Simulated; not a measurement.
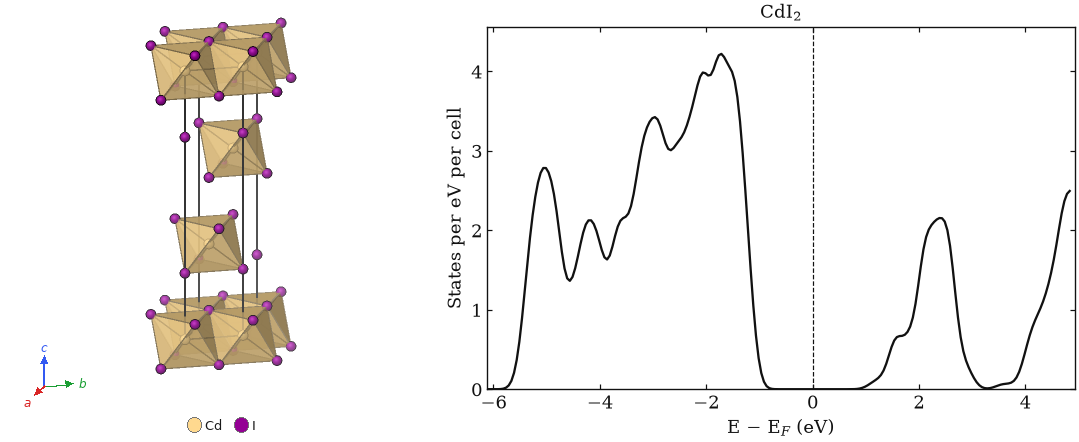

Density of states, beside the structure. Energies are counted from the Fermi level, put mid-gap where there is a gap. The curve is built from the levels of the k mesh with Gaussians 0.3 eV wide, which also blur the band edges.

The input:

```
crystal:
  lattice:
    - [2.1252724251, 1.2270266067, 6.479388275]
    - [-2.1252724251, 1.2270266067, 6.479388275]
    - [0.0, -2.4540532135, 6.479388275]
  atoms:
    - { symbol: Cd, position: [0.0, 0.0, 0.0] }
    - { symbol: I, position: [0.2468262271, 0.2468262271, 0.2468262271] }
    - { symbol: I, position: [0.7531737729, 0.7531737729, 0.7531737729] }
kpoints:
  mp_grid: { grid: [8, 8, 8] }
  band_path:
    path:
      - [0.0, 0.0, 0.0]
      - [0.5, 0.5, 0.5]
      - [0.8122079598, 0.1877920402, 0.5]
      - [0.5, -0.1877920402, 0.1877920402]
      - [0.5, 0.0, 0.0]
      - [0.3438960201, -0.3438960201, 0.0]
      - [0.6561039799, 0.0, 0.3438960201]
      - [0.5, 0.0, 0.5]
      - [0.1719480101, -0.1719480101, 0.0]
    npoints: 1
hamiltonian:
  xc: r2scan
scf:
  occupations: { method: fixed }
  n_extra_bands: 4
output:
  forces: true
  stress: true
  eigenvalues: true
```

Is there a gap at the Fermi level, and how wide?

Answer. There is a gap; over the k points computed it is 2.23 eV (indirect; the smallest direct gap is 2.35 eV).

Where is the tallest peak of the filled states in the window?

Answer. Within the window shown, the tallest peak of the filled states lies 0.6 eV under the valence-band top, at about 4.2 states per eV and cell.

Spin-orbit coupling is left out, which matters for I.

The r2SCAN single point behind this (3 atoms in its input) took 8.6 s on 4 threads (processor not recorded). The program was a development build.
